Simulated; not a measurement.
```xyz
10
Lattice="3.8853 0.0000 0.0000 0.0000 3.8853 0.0000 0.0000 0.0000 9.4487" Properties=species:S:1:pos:R:3 pbc="T T T"
Lu    0.0000    0.0000    0.0000
Lu    1.9427    1.9427    4.7244
Ni    0.0000    1.9427    2.3622
Ni    1.9427    0.0000    7.0866
Ni    1.9427    0.0000    2.3622
Ni    0.0000    1.9427    7.0866
Si    0.0000    0.0000    3.5397
Si    1.9427    1.9427    8.2641
Si    0.0000    0.0000    5.9091
Si    1.9427    1.9427    1.1847
```

Space group I4/mmm (the run itself found I-4m2); started from the ThCr2Si2 prototype; the SCF solution may not be the lowest one; the program warned that a starting moment wasn't kept; spin-polarised.

These are results of DFT r2SCAN, scalar-relativistic, plane waves, PAW, not measurements.

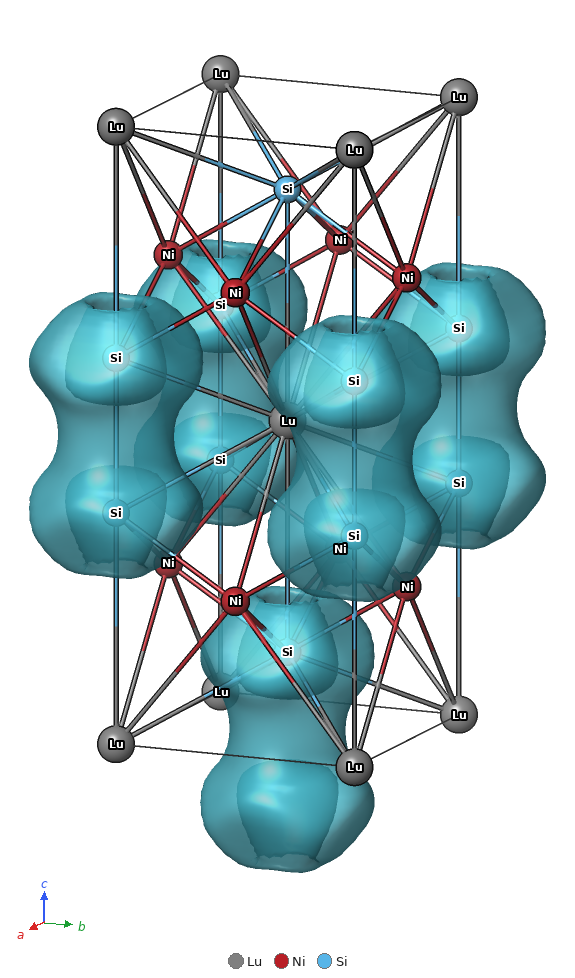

LuSi₂Ni₂. Isosurface of the electron localisation function at 0.6 (cyan), seen slightly off an axis. Core shells and regions of very low density are left out. Sticks mark near contacts.

Identify the bonds, lone pairs and shells in this picture.

The ELF exceeds this value in two regions between bonded Si–Si atoms, counted in one cell of 10 atoms. Regions shared between cells count once. Profiles from the grid: Si–Ni (2.27 Å): the ELF peaks at about 0.70 in the valence shell of Si, 0.9 Å from its nucleus, and is about 0.45 at the midpoint. Si–Si (2.37 Å): the ELF peaks at about 0.85 between the atoms.

Cost: the r2SCAN single point behind this (5 atoms in its input) took 8.8 min of wall time on 4 threads of Arm Neoverse V1, with a peak memory of 1.3 GiB. The command was `dft run input.yaml --threads 4 --pin off --max-ram 8192MiB --backend cpu --events-out ev --progress --plain --runs-dir out`. The host was shared with other jobs. The program was a development build.
